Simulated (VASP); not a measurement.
## Two runs on ZnS

System: ZnS (R3m, 2 atoms in the cell).
Method of run A: DFT, plane waves, PAW, settings varied from a PBE run (VASP 6.6.1).

The structure was built on a prototype by a generator. The geometry comes from this level: r2SCAN (a point of a series of strains). 

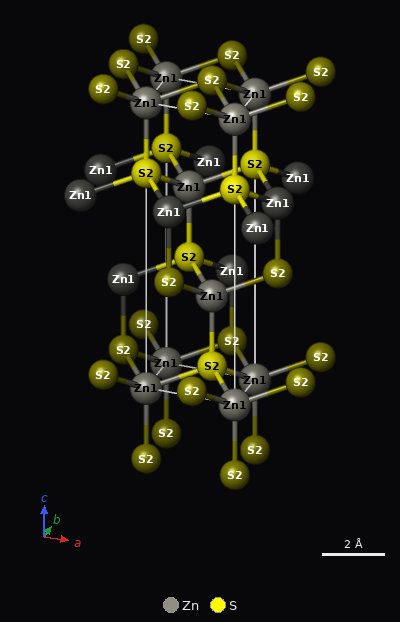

Figure 1. The structure (ball-and-stick view of the cell 3 times as large as that of the calculation, set on its symmetry axes, seen slightly off an axis; neighbours outside the cell are drawn fainter; atoms are numbered from 1 in the order of the input). Near neighbours in the crystal (not all of them lie inside the picture): Zn has 4 S at 2.31 to 2.33 Å; S has 4 Zn at 2.31 to 2.33 Å.

### INCAR, run A
```
ENCUT = 520.000000
SIGMA = 0.020000
EDIFF = 1.00e-07
GGA = PE
PREC = Accurate
IBRION = -1
ISIF = 2
ISMEAR = -1
NBANDS = 16
NELM = 120
NSW = 0
LASPH = .TRUE.
LCHARG = .FALSE.
LWAVE = .FALSE.
LREAL = .FALSE.
AMIX = 0.1
IVDW = 11
```

### KPOINTS, run A
```
KPOINTS created by Atomic Simulation Environment
0
Gamma
8 8 8
0 0 0
```

### POSCAR, run A
```
Zn S
 1.0000000000000000
     0.0592605148000000    2.6994646297000000    2.6994646297000000
     2.6994646297000000    0.0592605148000000    2.6994646297000000
     2.6994646297000000    2.6994646297000000    0.0592605148000000
 Zn  S
   1   1
Cartesian
  0.0111027799078789  0.0111027799078789  0.0111027799078789
  1.3534446636421211  1.3534446636421211  1.3534446636421211
```

Launched with:
```bash
mpirun -np 1 vasp_std
```

Hardware: 1 CPU thread, shared host.

### OSZICAR and lines of OUTCAR (run A)
```
N       E                     dE             d eps       ncg     rms          rms(c)
DAV:   1     0.879971410723E+02    0.87997E+02   -0.90654E+03  2104   0.137E+03
DAV:   2    -0.163687870654E+01   -0.89634E+02   -0.83792E+02  2328   0.258E+02
DAV:   3    -0.718556911705E+01   -0.55487E+01   -0.55258E+01  2640   0.630E+01
DAV:   4    -0.724138086727E+01   -0.55812E-01   -0.55802E-01  2488   0.648E+00
DAV:   5    -0.724203199638E+01   -0.65113E-03   -0.65112E-03  2672   0.680E-01    0.736E+00
DAV:   6    -0.705632985952E+01    0.18570E+00   -0.62484E-02  3136   0.880E+00    0.690E+00
DAV:   7    -0.681420295526E+01    0.24213E+00   -0.70463E-01  3216   0.266E+01    0.511E+00
DAV:   8    -0.681367786500E+01    0.52509E-03   -0.22446E-01  2512   0.723E+00    0.218E+00
DAV:   9    -0.681490295218E+01   -0.12251E-02   -0.15727E-02  2864   0.326E+00    0.922E-01
DAV:  10    -0.681027849868E+01    0.46245E-02   -0.20765E-02  2720   0.357E+00    0.180E-01
DAV:  11    -0.681016104742E+01    0.11745E-03   -0.12868E-03  2496   0.273E-01    0.559E-02
DAV:  12    -0.681016263536E+01   -0.15879E-05   -0.41053E-05  2632   0.489E-02    0.574E-02
DAV:  13    -0.681016558885E+01   -0.29535E-05   -0.37763E-06  2752   0.708E-02    0.590E-02
DAV:  14    -0.681021787113E+01   -0.52282E-04   -0.60035E-05  2448   0.649E-02    0.722E-02
DAV:  15    -0.681021616555E+01    0.17056E-05   -0.52484E-06  2448   0.472E-02    0.523E-02
DAV:  16    -0.681021661272E+01   -0.44716E-06   -0.69297E-07  3088   0.109E-02    0.435E-02
DAV:  17    -0.681021538039E+01    0.12323E-05   -0.18930E-06  3248   0.201E-02    0.346E-02
DAV:  18    -0.681021520361E+01    0.17678E-06   -0.39118E-07  2480   0.694E-03    0.264E-02
DAV:  19    -0.681021496600E+01    0.23761E-06   -0.98996E-08  2128   0.245E-03    0.181E-02
DAV:  20    -0.681021477387E+01    0.19214E-06   -0.11065E-07  1808   0.246E-03    0.110E-02
DAV:  21    -0.681021472668E+01    0.47184E-07   -0.29621E-08  1088   0.152E-03
   1 F= -.73686524E+01 E0= -.73686524E+01  d E =-.265077E-10
[... from OUTCAR:]
   NELECT =      18.0000    total number of electrons
 E-fermi :   2.8894
  external pressure =       21.22 kB  Pullay stress =        0.00 kB
  free  energy   TOTEN  =        -7.3686524382 eV
  energy  without entropy=       -7.3686524382  energy(sigma->0) =       -7.36865244
```

For run B the input was changed thus:
```diff
-NBANDS = 16
-NELM = 120
-LREAL = .FALSE.
-AMIX = 0.1
-IVDW = 11
+NBANDS = 33
+LREAL = Auto
+NELM = 82
```

How does run B compare with run A?

The total energies belong to different models, so their difference says nothing on which is more stable or more accurate. The pressure goes from 2.12 to 4.78 GPa. The dispersion correction adds attraction between all atoms, which pulls the cell inwards and lowers the pressure. The SCF takes 14 iterations against 21.

### OSZICAR and lines of OUTCAR (run B)
```
N       E                     dE             d eps       ncg     rms          rms(c)
DAV:   1     0.121783675301E+03    0.12178E+03   -0.71216E+03  4685   0.664E+02
DAV:   2     0.533168941816E+01   -0.11645E+03   -0.99879E+02  4378   0.187E+02
DAV:   3    -0.705016980532E+01   -0.12382E+02   -0.12063E+02  5262   0.517E+01
DAV:   4    -0.724213446190E+01   -0.19196E+00   -0.19171E+00  4914   0.651E+00
DAV:   5    -0.724266095166E+01   -0.52649E-03   -0.52647E-03  5179   0.348E-01    0.735E+00
DAV:   6    -0.684254988182E+01    0.40011E+00   -0.20981E-01  5757   0.149E+01    0.577E+00
DAV:   7    -0.681213458896E+01    0.30415E-01   -0.78306E-02  5210   0.204E+00    0.282E+00
DAV:   8    -0.681074504292E+01    0.13895E-02   -0.34901E-03  5427   0.911E-01    0.607E-01
DAV:   9    -0.681073981779E+01    0.52251E-05   -0.15443E-03  4986   0.194E-01    0.685E-02
DAV:  10    -0.681082732732E+01   -0.87510E-04   -0.14168E-04  5096   0.446E-02    0.671E-02
DAV:  11    -0.681087714992E+01   -0.49823E-04   -0.44513E-05  4813   0.266E-02    0.356E-02
DAV:  12    -0.681087748779E+01   -0.33788E-06   -0.17309E-06  4856   0.115E-02    0.995E-03
DAV:  13    -0.681087782341E+01   -0.33562E-06   -0.40467E-07  4923   0.300E-03    0.192E-03
DAV:  14    -0.681087785292E+01   -0.29516E-07   -0.29125E-08  4645   0.754E-04
   1 F= -.68108779E+01 E0= -.68108779E+01  d E =-.241369E-12
[... from OUTCAR:]
   NELECT =      18.0000    total number of electrons
 E-fermi :   2.9877
  free  energy   TOTEN  =        -6.8108778529 eV
  energy  without entropy=       -6.8108778529  energy(sigma->0) =       -6.81087785
```

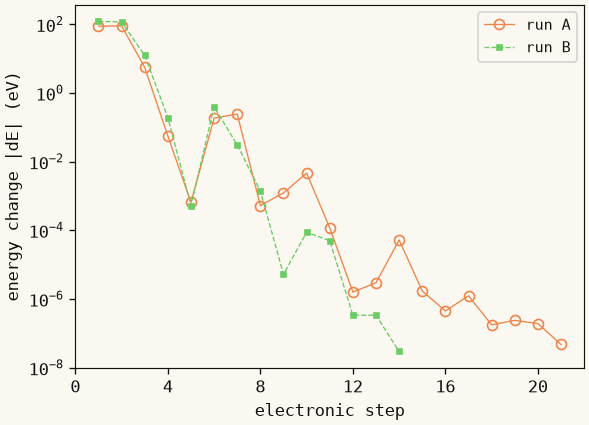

Figure 2. Convergence of the two runs: energy change |dE| against the electronic step. Run A takes 21 steps in all, and run B takes 14.

### The two runs side by side

| quantity | run A | run B |
| --- | --- | --- |
| outcome | converged | converged |
| free energy per atom (eV) | −3.6843 | −3.4054 |
| gap on the mesh (eV) | 2.18 | 2.18 |
| pressure (GPa) | 2.12 | 4.78 |
| largest force (eV/Å) | 0.015 | 0.014 |
| SCF iterations | 21 | 14 |
| irreducible k-points | 65 | 65 |

Timing: of two timed runs behind this (inputs of 2 atoms), the shorter took 39 s of wall time and the longer 88 s, on one MPI rank of Intel Xeon Platinum 8488C. The machines were shared with other jobs.
